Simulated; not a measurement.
# Band-structure calculation of CdTe (part 2 of 2)

Continued. System: CdTe (P6₃mc, 4 atoms in the cell). Method: DFT, HSE06, plane waves, PAW, no spin polarisation; cutoff 420 eV, 6×6×2 k-mesh, fixed occupations. The structure was built on a prototype by a generator. The geometry comes from this level: r2SCAN (a point of a series of strains).

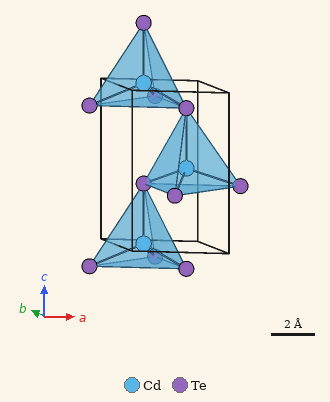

Fig. 1: The structure as given in the input (polyhedral view of the cell of the calculation, seen slightly off an axis; polyhedra are completed across the faces of the cell).

Output, continued:
```
  k-point 13: bands = ["-100.8027", "-100.8027", "-60.5218", "-60.5218", "-60.5216", "-60.5216", "-60.5213", "-60.5213", "-31.7271", "-31.7271", "-31.7259", "-31.7259", "-31.7259", "-31.7259", "-31.7171", "-31.7171", "-31.7171", "-31.7171", "-5.0596", "-5.0596", "-2.9641", "-2.9641", "-2.9600", "-2.9600", "-2.8350", "-2.8350", "-2.8328", "-2.8328", "-2.2232", "-2.2232", "2.1103", "2.1103", "3.9818", "3.9818", "5.3105", "5.3105", "10.1933", "10.1933", "12.3001", "12.3001", "12.9854"]
```

File rho_z.tsv:
```
# z_ang	rho[e/angstrom^3]
# format = dft-planar-average/11
# lattice	4.634108377	-0.000000000	0.000000000
# lattice	-2.317054189	4.013255579	0.000000000
# lattice	0.000000000	0.000000000	7.596314186
# sites	4
# site	48	0.000000000	2.675503719	0.002017360
# site	48	2.317054189	1.337751860	3.800174453
# site	52	0.000000000	2.675503719	2.846600460
# site	52	2.317054189	1.337751860	6.644757553
0.000000	1.220642e0
0.140672	1.109064e0
0.281345	8.714896e-1
0.422017	5.943909e-1
0.562690	3.582816e-1
0.703362	2.010994e-1
0.844035	1.164674e-1
0.984707	7.744760e-2
1.125380	6.116868e-2
1.266052	5.659633e-2
1.406725	5.926241e-2
1.547397	6.776656e-2
1.688070	8.185194e-2
1.828742	1.022370e-1
1.969415	1.295326e-1
2.110087	1.731450e-1
2.250760	2.593777e-1
2.391432	4.060138e-1
2.532105	5.932249e-1
2.672777	7.679566e-1
2.813450	8.731677e-1
2.954122	8.850173e-1
3.094795	8.371934e-1
3.235467	8.077197e-1
3.376140	8.658673e-1
3.516812	1.014068e0
3.657485	1.170328e0
3.798157	1.220642e0
3.938830	1.109064e0
4.079502	8.714896e-1
4.220175	5.943909e-1
4.360847	3.582816e-1
4.501520	2.010994e-1
4.642192	1.164674e-1
4.782864	7.744760e-2
4.923537	6.116868e-2
5.064209	5.659633e-2
5.204882	5.926241e-2
5.345554	6.776656e-2
5.486227	8.185194e-2
5.626899	1.022370e-1
5.767572	1.295326e-1
5.908244	1.731450e-1
6.048917	2.593777e-1
6.189589	4.060138e-1
6.330262	5.932249e-1
6.470934	7.679566e-1
6.611607	8.731677e-1
6.752279	8.850173e-1
6.892952	8.371934e-1
7.033624	8.077197e-1
7.174297	8.658673e-1
7.314969	1.014068e0
7.455642	1.170328e0
```

File v_z.tsv:
```
# z_ang	v_es[eV]	v_tot[eV]
# format = dft-planar-average/11
# xc	hse06
# density_cutoff_ev	1680
# datasets	Cd=:simpson_from_first_knot:soft:fock:shift=0	Te=:simpson_from_first_knot:soft:fock:shift=0
# lattice	4.634108377	-0.000000000	0.000000000
# lattice	-2.317054189	4.013255579	0.000000000
# lattice	0.000000000	0.000000000	7.596314186
# sites	4
# site	48	0.000000000	2.675503719	0.002017360
# site	48	2.317054189	1.337751860	3.800174453
# site	52	0.000000000	2.675503719	2.846600460
# site	52	2.317054189	1.337751860	6.644757553
0.000000	2.947063e0	-5.799259e0
0.140672	3.949077e0	-4.420627e0
0.281345	4.860570e0	-3.011688e0
0.422017	5.751659e0	-1.534717e0
0.562690	6.681865e0	3.857710e-2
0.703362	7.669961e0	1.681364e0
0.844035	8.680450e0	3.296494e0
0.984707	9.575933e0	4.637205e0
1.125380	1.019367e1	5.404546e0
1.266052	1.053132e1	5.698852e0
1.406725	1.066033e1	5.745139e0
1.547397	1.057314e1	5.558966e0
1.688070	1.023516e1	5.059578e0
1.828742	9.513488e0	4.029159e0
1.969415	8.458128e0	2.567579e0
2.110087	7.501814e0	1.172849e0
2.250760	7.024925e0	2.203360e-1
2.391432	7.117697e0	-1.627081e-1
2.532105	7.583754e0	-1.177888e-1
2.672777	8.016784e0	-4.237680e-2
2.813450	7.887045e0	-4.929593e-1
2.954122	6.918823e0	-1.761988e0
3.094795	5.351781e0	-3.578364e0
3.235467	3.699094e0	-5.390676e0
3.376140	2.444130e0	-6.704187e0
3.516812	1.890383e0	-7.221284e0
3.657485	2.120445e0	-6.868197e0
3.798157	2.947063e0	-5.799259e0
3.938830	3.949077e0	-4.420627e0
4.079502	4.860570e0	-3.011688e0
4.220175	5.751659e0	-1.534717e0
4.360847	6.681865e0	3.857710e-2
4.501520	7.669961e0	1.681364e0
4.642192	8.680450e0	3.296494e0
4.782864	9.575933e0	4.637205e0
4.923537	1.019367e1	5.404546e0
5.064209	1.053132e1	5.698852e0
5.204882	1.066033e1	5.745139e0
5.345554	1.057314e1	5.558966e0
5.486227	1.023516e1	5.059578e0
5.626899	9.513488e0	4.029159e0
5.767572	8.458128e0	2.567579e0
5.908244	7.501814e0	1.172849e0
6.048917	7.024925e0	2.203360e-1
6.189589	7.117697e0	-1.627081e-1
6.330262	7.583754e0	-1.177888e-1
6.470934	8.016784e0	-4.237680e-2
6.611607	7.887045e0	-4.929593e-1
6.752279	6.918823e0	-1.761988e0
6.892952	5.351781e0	-3.578364e0
7.033624	3.699094e0	-5.390676e0
7.174297	2.444130e0	-6.704187e0
7.314969	1.890383e0	-7.221284e0
7.455642	2.120445e0	-6.868197e0
```

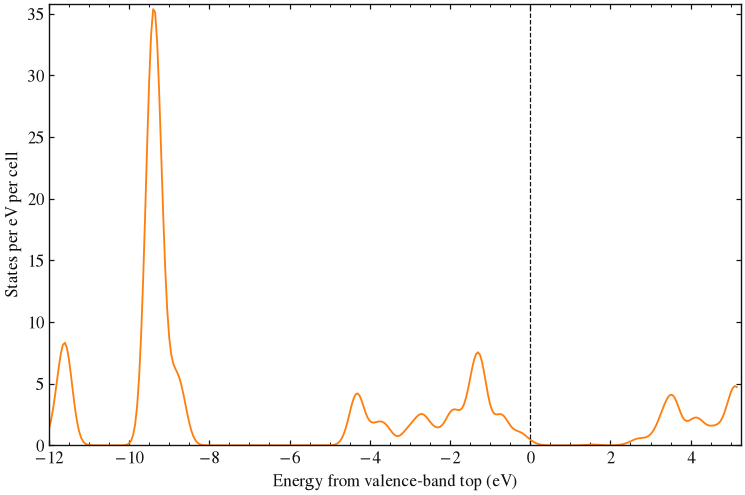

Fig. 2: Density of states (the curve is built from the levels of the k mesh with Gaussians 0.4 eV wide, which also blur the band edges), with energies from the valence-band top. There is a gap of 1.55 eV on the k-point mesh. Small ripples come from the finite k-point mesh.

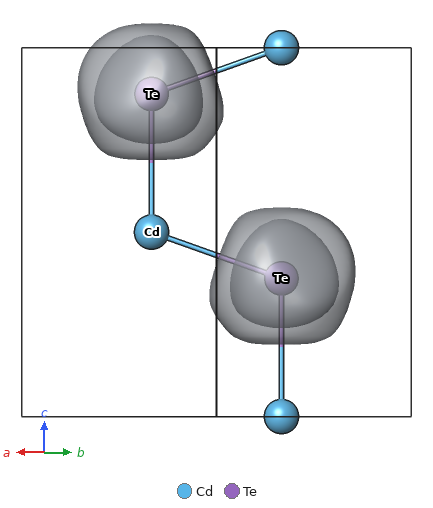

Fig. 3: Isosurface of the electron localisation function at 0.6 (grey), seen along [110]. Only the valence region is drawn (cores and ρ < 0.01 e/Å³ removed). Sticks mark near contacts. The outline is the cell set on symmetry axes. Profiles from the grid: Cd–Te (2.84 Å): the ELF is about 0.50 at the midpoint. In a PAW calculation such maps are meaningful between the atoms, not at the nuclei.

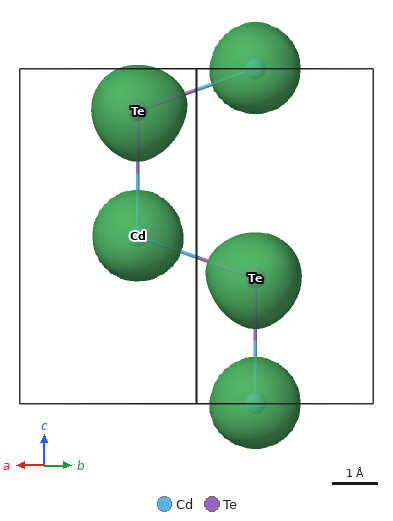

Fig. 4: Isosurface of the valence pseudo-density at 0.5 e/Å³ (green), seen along [110]. Sticks mark near contacts. The outline is the cell set on symmetry axes. At this value the density breaks into separate islands; it holds about 80 % of the electrons treated as valence (semicore included). It is pinched off along the Cd–Te (2.84 Å) contacts. On the grid the lowest density along these lines, outside the cores, is 0.32 e/Å³ (Cd–Te, 2.84 Å).

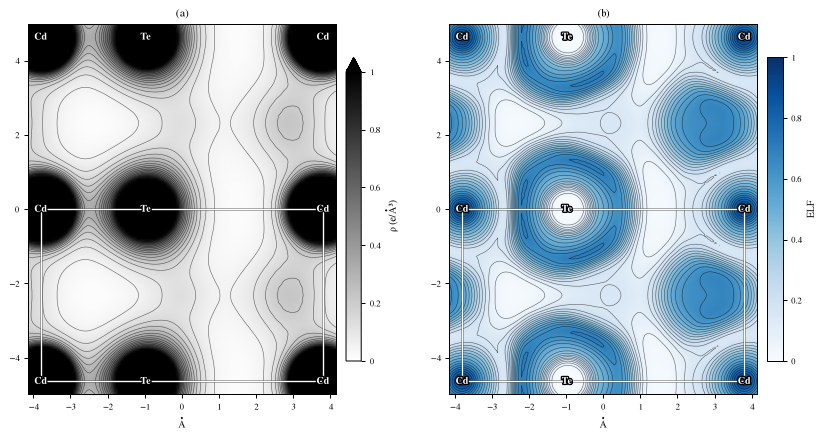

Fig. 5: (a) valence pseudo-density; (b) electron localisation function on the (11̄0) plane of the conventional cell. Cd–Te (2.84 Å): the density is about 0.34 e/Å³ at the midpoint; the ELF peaks at about 0.70 in the valence shell of Te, 1.2 Å from its nucleus, and drops to about 0.15 between the two atoms. Away from the nuclei the density in this plane falls to 0.01 e/Å³ at its lowest. The strong features right at Cd lie inside the PAW spheres (semicore, d or f shells) and say nothing about bonding.

This output came from the following input.

The input:
```yaml
crystal:
  lattice:
    - [4.6341083773, 0.0, 0.0]
    - [-2.3170541886, 4.0132555786, 0.0]
    - [0.0, 0.0, 7.5963141862]
  atoms:
    - { symbol: Cd, position: [0.3333333333, 0.6666666667, 0.0002655709] }
    - { symbol: Cd, position: [0.6666666667, 0.3333333333, 0.5002655709] }
    - { symbol: Te, position: [0.3333333333, 0.6666666667, 0.3747344291] }
    - { symbol: Te, position: [0.6666666667, 0.3333333333, 0.8747344291] }
kpoints:
  mp_grid: { grid: [6, 6, 2] }
  band_path:
    path:
      - [0.0, 0.0, 0.0]
      - [0.5, 0.0, 0.0]
      - [0.3333333333, 0.3333333333, 0.0]
      - [0.0, 0.0, 0.5]
      - [0.5, 0.0, 0.5]
      - [0.3333333333, 0.3333333333, 0.5]
    npoints: 1
hamiltonian:
  xc: hse06
scf:
  occupations: { method: fixed }
  n_extra_bands: 5
output:
  forces: true
  stress: true
  eigenvalues: true
  write_density: true
  write_potential: true
  elf: true
  volumetric_format: npy
```

Run as:
```bash
dft run input.yaml --threads 4 --pin off --max-ram 4608MiB --backend cpu --events-out ev --progress --plain --runs-dir out
```

Results in brief:

- outcome: converged
- space group (tolerance 0.01 Å): P6₃mc (186)
- electrons treated: 72
- free energy: −30487.2671 eV
- Fermi energy: 6.483 eV
- gap on the k-point mesh: 1.55 eV
- pressure: 0.03 GPa
- largest force (length of the vector): under 0.001 eV/Å
- hardware: 4 threads of Arm Neoverse V2, 24 GiB of memory available, shared host
- wall time: 86 s (CPU time 5.2 min)
- peak memory: 2.5 GiB

Remarks:

Warnings of the run: the exchange loop's threshold is looser than advised for the stress; the SCF threshold is looser than advised for the printed stress. Spin-orbit coupling is left out, which matters for Te.
